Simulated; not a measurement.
Band-structure calculation, with input and output: CdTe

System: CdTe (4 atoms in the cell).
Method: DFT, r2SCAN, plane waves, PAW, no spin polarisation.

The structure was built on a prototype by a generator. The geometry comes from this level: r2SCAN (a point of a series of strains). Figures and captions count atoms from 1; the log counts them from 0 in places.

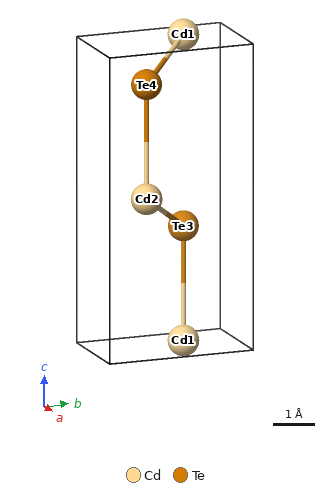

Figure 1. The structure as given in the input (ball-and-stick view of the cell of the calculation, seen slightly off an axis; atoms are numbered from 1 in the order of the input). An atom can appear more than once, as a periodic image. Near neighbours in the periodic cell (some may lie outside the picture): Cd has 4 Te at 2.84 Å; Te has 4 Cd at 2.84 Å.

**Summary**

| quantity | value |
| --- | --- |
| outcome | converged |
| space group (tolerance 0.01 Å) | P6₃mc (186) |
| electrons treated | 72 |
| free energy | −30528.2664 eV |
| Fermi energy | 6.710 eV |
| gap on the k-point mesh | 1.21 eV |
| pressure | −0.04 GPa |
| largest force (length of the vector) | under 0.001 eV/Å |
| hardware | 2 threads of AMD EPYC (Zen 3), 1656 GiB of memory available, shared host |
| wall time | 9.2 s (CPU time 18 s) |
| peak memory | 0.85 GiB |

Spin-orbit coupling is left out, which matters for Te.

**The input**
```yaml
crystal:
  lattice:
    - [4.6341083886, 0.0, 0.0]
    - [-2.3170541943, 4.0132555884, 0.0]
    - [0.0, 0.0, 7.5963141369]
  atoms:
    - { symbol: Cd, position: [0.3333333333, 0.6666666667, 0.0002655695] }
    - { symbol: Cd, position: [0.6666666667, 0.3333333333, 0.5002655695] }
    - { symbol: Te, position: [0.3333333333, 0.6666666667, 0.3747344305] }
    - { symbol: Te, position: [0.6666666667, 0.3333333333, 0.8747344305] }
kpoints:
  mp_grid: { grid: [6, 6, 4] }
  band_path:
    path:
      - [0.0, 0.0, 0.0]
      - [0.5, 0.0, 0.0]
      - [0.3333333333, 0.3333333333, 0.0]
      - [0.0, 0.0, 0.5]
      - [0.5, 0.0, 0.5]
      - [0.3333333333, 0.3333333333, 0.5]
    npoints: 1
hamiltonian:
  xc: r2scan
scf:
  occupations: { method: fixed }
  n_extra_bands: 5
output:
  forces: true
  stress: true
  eigenvalues: true
  write_density: true
  write_potential: true
  elf: true
  volumetric_format: npy
```

Run as:
```bash
dft run input.yaml --threads 2 --pin off --max-ram 29491MiB --backend cpu --events-out ev --progress --plain --runs-dir out
```

**What the program printed**
```
scf.n_extra_bands = 5 over 36 filled bands (N_el = 72.0): the run solves 41 bands
Engine: dft, x86_64-unknown-linux-gnu
Pseudopotentials: kind: paw
Pseudopotential: Cd, paw, valence charge 20, recommended cutoff 500 eV (meta_gga), Cd.paw
Pseudopotential: Te, paw, valence charge 16, recommended cutoff 500 eV (meta_gga), Te.paw
Functional definition: r2SCAN
  parameter k0 = 0.174
  parameter k1 = 0.065
  parameter a1 = 4.9479
  exchange = r2scan_x(k0 = k0, k1 = k1, a1 = a1)
  correlation = r2scan_c
Crystal: 4 atoms, lattice volume = 141.275 Å³
Basis set: ecut = 500 eV, 3633 PW (Γ), exchange–correlation on 144×144×240 points (64 copies of the dense FFT grid, shifted against one another)
Bands: 41, of which v1, the nominal top of the filled ones, is band 36 counted from 1 (35 counted from 0)
Symmetry: 12 space group operations
Space group: P63mc (ITA 186), of the structure as read, at distance tolerance 5.2e-5 Å
k-points: 21 of 144 (time reversal used)
Non-local potential: Cd, projectors of the file, l = 0: 3, l = 1: 2, l = 2: 2, l = 3: 1
Non-local potential: Te, projectors of the file, l = 0: 2, l = 1: 2, l = 2: 2, l = 3: 2
PAW form: soft (Blöchl's): semilocal exchange-correlation on the pseudo side does not see the compensation charge
PAW frozen core: Cd, regenerated for the run's functional (the file was generated under x = pbe(κ = 0.804, μ = 0.2195149727645171), c = pbe(β = 0.06672455060314922))
PAW frozen core: Te, regenerated for the run's functional (the file was generated under x = pbe(κ = 0.804, μ = 0.2195149727645171), c = pbe(β = 0.06672455060314922))
PAW one-centre angular grid: Cd, 590 points (default); XC on 160 Gauss nodes
PAW one-centre angular grid: Te, 590 points (default); XC on 160 Gauss nodes
Initial density: superposition of atomic densities (neutral atoms: chi_scale 0, normalization atom), corrected by the library's trained network
Initial wavefunctions: pseudopotential atomic-orbital guess
Functional: x = r2scan, c = r2scan; τ floored in thin density (d = 2e-4 eV/Å³)
SCF iter   1: F=—  HF=-30528.252601 eV  |F-HF|=—  |Δ(HF+E_count)|=         —  Δρ=4.44e-3  dr2=1.69e-2  dr2_τ=2.15e-2  ethr=1.77e-3  ⟨swp⟩=5.0  Hψ=2737  notcnv=0  defer=59
preconditioner: auto → Resta (q_TF=auto, 2.438 Å⁻¹)  ε∞=3.9  [insulator: Δε(μ)=1.162 eV  Ē_g=10.918 eV  n_scr=34 (ndim 8)  ℏωp=18.7 eV  f_vac=0.199  ε∞_Penn≈3.9]
SCF iter   2: F=—  HF=-30528.263987 eV  |F-HF|=—  |Δ(HF+E_count)|=   1.14e-2  Δρ=2.43e-3  dr2=4.09e-3  dr2_τ=7.44e-4  ethr=2.35e-5  ⟨swp⟩=3.0  Hψ=1491  notcnv=0  defer=62
SCF iter   3: F=—  HF=-30528.266119 eV  |F-HF|=—  |Δ(HF+E_count)|=   2.13e-3  Δρ=6.11e-4  dr2=5.24e-4  dr2_τ=1.65e-5  ethr=5.69e-6  ⟨swp⟩=3.0  Hψ=1444  notcnv=0  defer=62
SCF iter   4: F=—  HF=-30528.266393 eV  |F-HF|=—  |Δ(HF+E_count)|=   2.74e-4  Δρ=1.40e-4  dr2=4.91e-5  dr2_τ=1.68e-6  ethr=7.27e-7  ⟨swp⟩=2.0  Hψ=1279  notcnv=0  defer=62
SCF iter   5: F=—  HF=-30528.266371 eV  |F-HF|=—  |Δ(HF+E_count)|=   2.20e-5  Δρ=5.78e-5  dr2=6.23e-6  dr2_τ=1.78e-7  ethr=6.81e-8  ⟨swp⟩=2.0  Hψ=1428  notcnv=0  defer=36
SCF iter   6: F=—  HF=-30528.266376 eV  |F-HF|=—  |Δ(HF+E_count)|=   4.36e-6  Δρ=1.20e-5  dr2=3.48e-7  dr2_τ=4.07e-9  ethr=8.65e-9  ⟨swp⟩=2.0  Hψ=1218  notcnv=0  defer=36
SCF iter   7: F=-30528.266376 eV  HF=-30528.266376 eV  |F-HF|=4.07e-9  |Δ(HF+E_count)|=   3.20e-7  Δρ=3.11e-6  dr2=1.14e-8  dr2_τ=5.22e-10  ethr=1.39e-10  ⟨swp⟩=16.2  Hψ=6595  notcnv=0
SCF 1 converged in 7 iterations: F = -30528.266376 eV  dr2 = 1.14e-8
  greatest PAW one-centre occupation: 1.001 electrons in one spin orbital (limit 2), on the Cd atom at site 1 (counted from 0), in its partial waves of l = 1
```

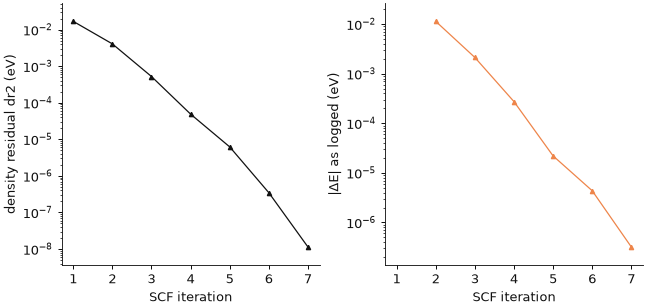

Figure 2. Convergence of the self-consistent field: density residual dr2 and size of the energy change against the SCF iteration. The residual falls at every step.

```
NSCF: frozen V_eff on 6 k-points
SCF converged after 7 iterations
Free energy (F): -30528.266376 eV
Harris-Foulkes:  -30528.266376 eV  (|F-HF|=4.07e-9)
Internal energy: -30528.266376 eV  (E = F + TS)
E sigma→0 (E₀):  -30528.266376 eV
Fermi energy:    6.709555 eV
--- Per-component energies (eV) ---
  E_band       = -1684.819057
  E_kinetic    = 1370.485408
  E_local      = -11026.734613  (includes V_loc(G=0)·N_el)
  E_nonlocal   = -551.290944
  E_hartree    = 5547.938142
  E_xc         = -566.392276
  E_vxc        = -714.468254  (∫ρ·V_xc dr)
  E_paw        = -17586.098317  (= ΣΔE_a)
  E_vpaw       = -1907.118753  (= ΣTr[D̂ρ^β])
  E_aug_tail   = -0.000064  (compensation charges beyond the density's cutoff)
  E_vtau       = 48.431304  (kinetic-family band-sum trace: ∫τ·v_τ [+ j·A + Jᵃ·Aᵃ] dr)
  E_ewald      = -7715.613881
  E_core_change = -0.559830  (= ΣΔE_core)
  E_smearing   = -0.000000  (= −TS)
  E_closure    = -0.000000  (closes the sum)
  Σ components = -30528.266376   (vs F -30528.266376, Δ=0.00e0)
--- Forces (eV/Å), atoms counted from 1 ---
  atom   1  Cd     0.00000000    -0.00000000     0.00030541
  atom   2  Cd     0.00000000     0.00000000     0.00030541
  atom   3  Te    -0.00000000    -0.00000000    -0.00030949
  atom   4  Te     0.00000000     0.00000000    -0.00030949
  max |Σ_I F_I| component: 8.16e-6 eV/Å
--- Stress (GPa, compression-positive) ---
       -0.035627       0.000000       0.000000
        0.000000      -0.035627       0.000000
        0.000000       0.000000      -0.037505
  P = ⅓ Tr σ = -0.0363 GPa (-0.363 kbar)
--- Band table (eV; the first three rows and the last of 21) ---
  k-point 0: bands = ["-98.1688", "-98.1688", "-58.3213", "-58.3212", "-58.3212", "-58.3212", "-58.3211", "-58.3211", "-29.9885", "-29.9884", "-29.9862", "-29.9862", "-29.9861", "-29.9861", "-29.9768", "-29.9768", "-29.9765", "-29.9765", "-4.6148", "-4.2422", "-1.7793", "-1.7736", "-1.7736", "-1.7278", "-1.7278", "-1.5457", "-1.5457", "-1.5168", "-1.5168", "-1.1795", "2.4198", "5.9544", "5.9544", "6.6443", "6.7096", "6.7096", "7.9175", "8.7411", "11.7044", "11.7044", "11.9361"]
  k-point 1: bands = ["-98.1688", "-98.1688", "-58.3213", "-58.3212", "-58.3212", "-58.3212", "-58.3212", "-58.3212", "-29.9885", "-29.9884", "-29.9862", "-29.9862", "-29.9861", "-29.9861", "-29.9768", "-29.9768", "-29.9765", "-29.9765", "-4.5581", "-4.2934", "-1.7680", "-1.7680", "-1.7356", "-1.7356", "-1.7351", "-1.5406", "-1.5406", "-1.5201", "-1.5201", "-1.3339", "2.9033", "5.5384", "6.0540", "6.0540", "6.5860", "6.5860", "8.8010", "8.8672", "11.6886", "11.8135", "11.8135"]
  k-point 2: bands = ["-98.1688", "-98.1688", "-58.3212", "-58.3212", "-58.3212", "-58.3212", "-58.3212", "-58.3212", "-29.9884", "-29.9884", "-29.9861", "-29.9861", "-29.9861", "-29.9861", "-29.9766", "-29.9766", "-29.9766", "-29.9766", "-4.4230", "-4.4230", "-1.7529", "-1.7529", "-1.7529", "-1.7529", "-1.5841", "-1.5841", "-1.5295", "-1.5295", "-1.5295", "-1.5295", "4.0750", "4.0750", "6.3081", "6.3081", "6.3081", "6.3081", "9.1266", "9.1266", "12.1450", "12.1450", "12.1450"]
  k-point 20: bands = ["-98.1688", "-98.1688", "-58.3212", "-58.3212", "-58.3212", "-58.3212", "-58.3212", "-58.3212", "-29.9882", "-29.9882", "-29.9862", "-29.9862", "-29.9861", "-29.9861", "-29.9765", "-29.9765", "-29.9765", "-29.9765", "-4.1529", "-4.1529", "-1.6801", "-1.6801", "-1.6752", "-1.6752", "-1.5463", "-1.5463", "-1.5425", "-1.5425", "-1.0322", "-1.0322", "2.5825", "2.5825", "4.3303", "4.3303", "5.5950", "5.5950", "9.9891", "9.9891", "12.0523", "12.0523", "12.7142"]
```

**File bands.tsv**
```
# k_distance	band_0	band_1	band_2	band_3	band_4	band_5	band_6	band_7	band_8	band_9	band_10	band_11	band_12	band_13	band_14	band_15	band_16	band_17	band_18	band_19	band_20	band_21	band_22	band_23	band_24	band_25	band_26	band_27	band_28	band_29	band_30	band_31	band_32	band_33	band_34	band_35	band_36	band_37	band_38	band_39	band_40
# fermi_ev = 6.709555
# lock_threshold_ev = 1e-6
# [0, 0, 0] at k_distance = 0.000000
# [0.5, 0, 0] at k_distance = 0.782804
# [0.3333333333, 0.3333333333, 0] at k_distance = 1.234756
# [0, 0, 0.5] at k_distance = 2.228779
# [0.5, 0, 0.5] at k_distance = 3.011583
# [0.3333333333, 0.3333333333, 0.5] at k_distance = 3.463535
# levels_relative_to = fermi_ev
# free_energy_ev = -30528.266376
# largest_residual_norms_ev = 4.679e-4 4.810e-4 3.690e-4 4.014e-4 3.089e-4 3.983e-4 3.682e-4 4.007e-4 4.264e-4 4.528e-4 3.839e-4 4.378e-4 3.906e-4 4.074e-4 3.875e-4 4.158e-4 4.023e-4 4.546e-4 1.402e-3 1.454e-3 7.158e-4 9.590e-4 9.764e-4 1.095e-3 8.864e-4 7.612e-4 7.568e-4 8.192e-4 1.432e-3 1.825e-3 1.672e-3 2.114e-3 1.032e-3 1.095e-3 1.302e-3 1.305e-3 1.070e-3 1.405e-3 1.300e-3 1.977e-3 2.111e-3
0.000000	-104.878340	-104.878327	-65.030830	-65.030758	-65.030717	-65.030717	-65.030703	-65.030703	-36.698028	-36.697958	-36.695735	-36.695735	-36.695668	-36.695668	-36.686363	-36.686363	-36.686044	-36.686044	-11.324393	-10.951722	-8.488877	-8.483160	-8.483160	-8.437316	-8.437316	-8.255228	-8.255228	-8.226393	-8.226393	-7.889035	-4.289798	-0.755143	-0.755143	-0.065245	0.000000	0.000000	1.207950	2.031550	4.994887	4.994887	5.226549
0.782804	-104.878312	-104.878302	-65.030802	-65.030779	-65.030765	-65.030761	-65.030727	-65.030715	-36.697785	-36.697712	-36.695965	-36.695854	-36.695525	-36.695400	-36.686307	-36.686173	-36.686083	-36.685756	-10.955072	-10.841854	-8.429948	-8.425772	-8.348010	-8.336765	-8.300213	-8.269724	-8.234977	-8.210754	-7.911505	-7.730099	-4.214626	-3.645394	-2.597629	-1.783902	-1.350588	-0.745259	2.786992	3.046186	4.400487	5.609802	5.966376
1.234756	-104.878315	-104.878315	-65.030790	-65.030790	-65.030752	-65.030752	-65.030752	-65.030735	-36.697697	-36.697697	-36.695745	-36.695745	-36.695714	-36.695579	-36.686251	-36.686053	-36.686053	-36.685912	-10.870923	-10.870923	-8.437584	-8.372852	-8.372852	-8.342381	-8.259970	-8.259970	-8.258402	-8.229576	-7.747817	-7.747817	-3.829555	-3.829555	-2.913561	-1.865911	-1.865911	-1.690266	3.669382	4.465176	4.465176	6.777830	6.807510
2.228779	-104.878326	-104.878326	-65.030796	-65.030796	-65.030708	-65.030708	-65.030708	-65.030708	-36.697991	-36.697991	-36.695700	-36.695700	-36.695700	-36.695700	-36.686203	-36.686203	-36.686203	-36.686203	-11.132545	-11.132545	-8.462428	-8.462428	-8.462428	-8.462428	-8.293622	-8.293622	-8.239063	-8.239063	-8.239063	-8.239063	-2.634528	-2.634528	-0.401434	-0.401434	-0.401434	-0.401434	2.417015	2.417015	5.435442	5.435442	5.435442
3.011583	-104.878314	-104.878314	-65.030801	-65.030801	-65.030754	-65.030754	-65.030721	-65.030721	-36.697771	-36.697771	-36.695885	-36.695885	-36.695461	-36.695461	-36.686241	-36.686241	-36.685923	-36.685923	-10.889995	-10.889995	-8.404297	-8.404297	-8.385371	-8.385371	-8.273646	-8.273646	-8.225891	-8.225891	-7.831966	-7.831966	-4.201692	-4.201692	-1.363288	-1.363288	-1.315926	-1.315926	2.611522	2.611522	4.209937	4.209937	7.156790
3.463535	-104.878322	-104.878322	-65.030800	-65.030800	-65.030744	-65.030744	-65.030744	-65.030744	-36.697721	-36.697721	-36.695721	-36.695721	-36.695645	-36.695645	-36.686085	-36.686085	-36.686054	-36.686054	-10.862455	-10.862455	-8.389621	-8.389621	-8.384709	-8.384709	-8.255899	-8.255899	-8.252019	-8.252019	-7.741776	-7.741776	-4.127037	-4.127037	-2.379235	-2.379235	-1.114506	-1.114506	3.279573	3.279573	5.342765	5.342765	6.004688
```

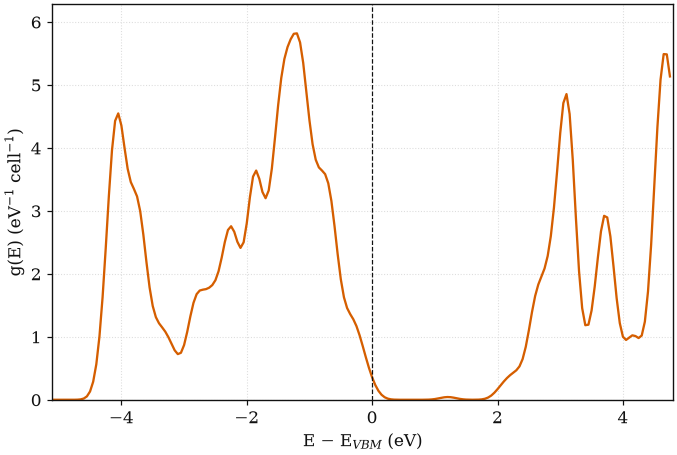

Figure 3. Density of states (the curve is built from the levels of the k mesh with Gaussians 0.3 eV wide, which also blur the band edges), with energies from the valence-band top. There is a gap of 1.21 eV on the k-point mesh. Small ripples come from the finite k-point mesh.

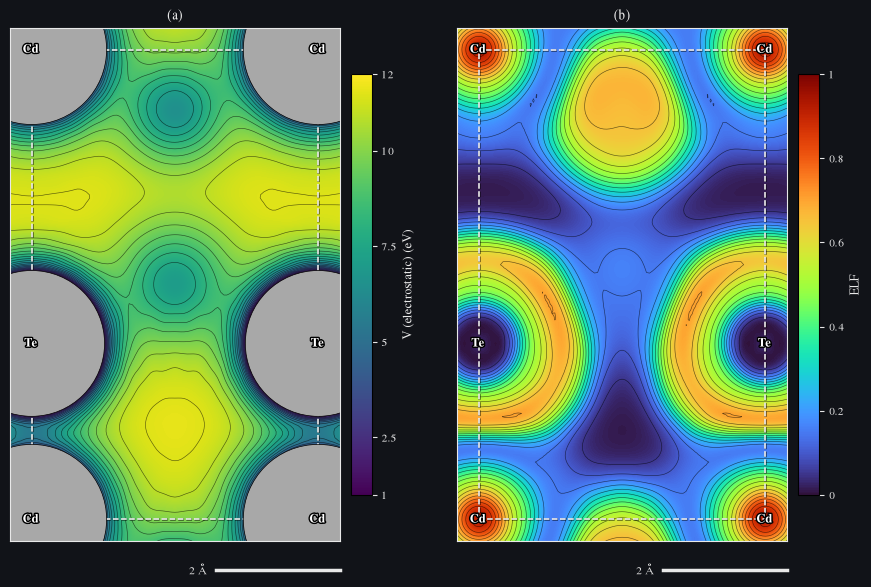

Figure 4. (a) electrostatic potential (local pseudopotential plus Hartree) felt by an electron; (b) ELF on the (010) plane of the conventional cell. Grey discs, where drawn, cover atomic cores. Atoms in the plane: Cd and Te. Cd–Te (2.84 Å): the ELF peaks at about 0.70 in the valence shell of Te, 1.2 Å from its nucleus, and drops to about 0.15 between the two atoms. The strong features right at Cd lie inside the PAW spheres (semicore, d or f shells) and say nothing about bonding. Outside the cores the potential energy rises away from the atoms and is highest about 2.7 Å from the nearest atoms; outside the discs it spans about 10 eV, and its zero is arbitrary. In a PAW calculation such maps are meaningful between the atoms, not at the nuclei.

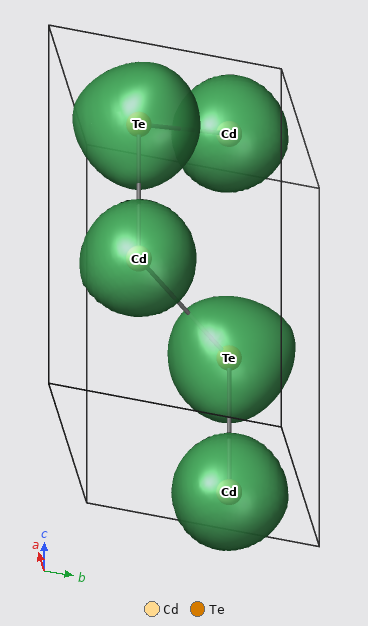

Figure 5. Isosurface of the valence pseudo-density at 0.4 e/Å³ (green), seen at an oblique angle. Sticks mark near contacts. The outline is the cell set on symmetry axes. At this value the density breaks into separate islands; it holds about 85 % of the electrons treated as valence (semicore included). It is pinched off along the Cd–Te (2.84 Å) contacts. On the grid the lowest density along these lines, outside the cores, is 0.32 e/Å³ (Cd–Te, 2.84 Å).
